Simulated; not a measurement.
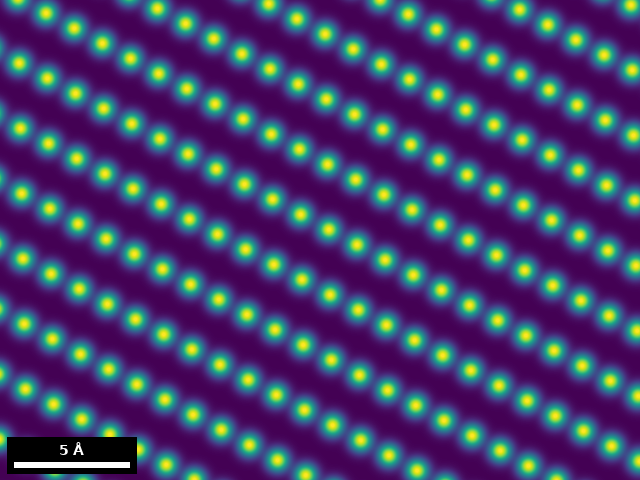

Z-contrast image of W (P6_3/mmc, No. 194). The image is simulated as a sum over atoms of Z^1.8, blurred by a 0.72 Å probe (no channelling). The display is stretched by a gamma of 0.8; percentages refer to the linear signal. Structure used: coordinates from a relaxation with the program, DFT, r2SCAN, plane waves (500 eV) with PAW, scalar-relativistic; the starting structure was generated, so it need not be a known form of this composition.

```cif
data_structure
_symmetry_space_group_name_H-M 'P 1'
_symmetry_Int_Tables_number 1
_cell_length_a 2.7648
_cell_length_b 2.7648
_cell_length_c 9.8313
_cell_angle_alpha 90.000
_cell_angle_beta 90.000
_cell_angle_gamma 120.000
_cell_volume 65.08
loop_
_atom_site_label
_atom_site_type_symbol
_atom_site_fract_x
_atom_site_fract_y
_atom_site_fract_z
_atom_site_occupancy
W1 W 0.00000 0.00000 0.00000 1
W2 W 0.00000 0.00000 0.50000 1
W3 W 0.33333 0.66667 0.25000 1
W4 W 0.66667 0.33333 0.75000 1
```

Question: Along which zone axis is the crystal seen: [211], [310] or [210]? (Directions equivalent by symmetry count as one.)

Answer: [210]. The projected cells are 2.56 × 2.56 Å, 115° for [211]; 0.90 × 9.83 Å, 90° for [310]; 1.38 × 2.46 Å, 90° for [210], and the image repeats as the [210] one does.

Time and hardware: the r2SCAN relaxation behind this (4 atoms in its input) needed 2.5 min of wall time on one thread of Intel Xeon Platinum 8259CL (Skylake/Cascade Lake). Launch command: `dft run input.yaml --threads 1 --pin off --max-ram 3584MiB --backend cpu --events-out ev --progress --plain --runs-dir out`. The host was shared, and the program was a development build.
